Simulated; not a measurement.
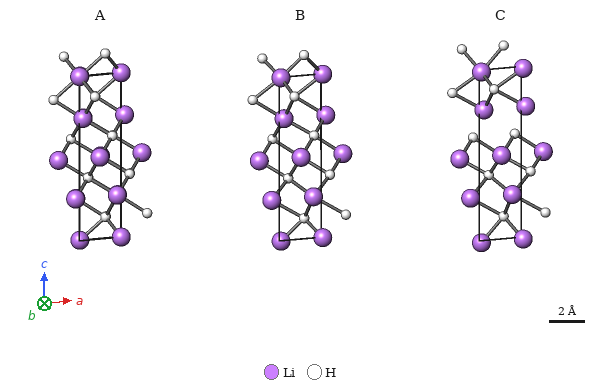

3 geometries from one relaxation of solid LiH (a generated structure, set up in P1) (coarse preliminary run), in shuffled order. A ball-and-stick model of the cell of the calculation, reduced to other axes, seen along the b axis. Lengths and directions refer to the drawn axes.

Method: DFT PBE, scalar-relativistic, plane waves, PAW. (plane-wave cutoff 420 eV; k-point mesh 6 × 6 × 6; occupations gaussian; smearing width 0.1 eV; no spin polarisation; cell and atoms relaxed; force threshold 0.025 eV/Å; at most 60 steps)

Question: Put them in the order of the run, from the start to the converged end.

Answer: C, B, A. They are steps 0, 1, 4, at +67.7 meV per atom, +13.5 meV per atom relative to the last. The energy falls by 67.7 meV per atom in 3 accepted moves (4 points after the start). The largest force component goes from 1.5 to 0.0053 eV/Å. The pressure goes from 0.04 to −0.06 GPa. At 1 point the geometry stayed and the basis and grid were re-selected for the new cell (energy shift of 0.2 meV per atom at most each time). The largest move relative to the cell is that of a Li atom, 0.30 Å along [3 −1 0]. By element the largest moves are Li 0.30 Å, H 0.21 Å. The volume changes by −4.6 %, with a 2.804 → 2.808 Å (+0.1 %), b 2.809 → 2.808 Å (0.0 %), c 10.027 → 9.668 Å (−3.6 %), α 83.5° → 81.7°, β 82.4° → 81.7°, γ 60.8° → 60.0°. Some distances before and after: H–Li 1.662 → 2.023 Å, H–Li 2.350 → 2.044 Å, H–Li 2.273 → 1.991 Å, H–Li 1.765 → 2.039 Å. Bond angles that change, for instance: Li–H–Li 167.4° → 180.0°, H–Li–H 169.3° → 180.0°, H–Li–H 102.2° → 91.8°. The space group, which depends on the tolerance, stays P1 (No. 1).

Cost: the PBE cell relaxation behind this (8 atoms in its input) needed 13 s of wall time on 4 threads of Arm Neoverse V2, with a peak memory of 0.47 GiB. Launch command: `dft run input.yaml --threads 4 --pin off --max-ram 8192MiB --backend cpu --events-out ev --progress --plain --runs-dir out`. The host was shared, so the time is rough. The program was a development build.
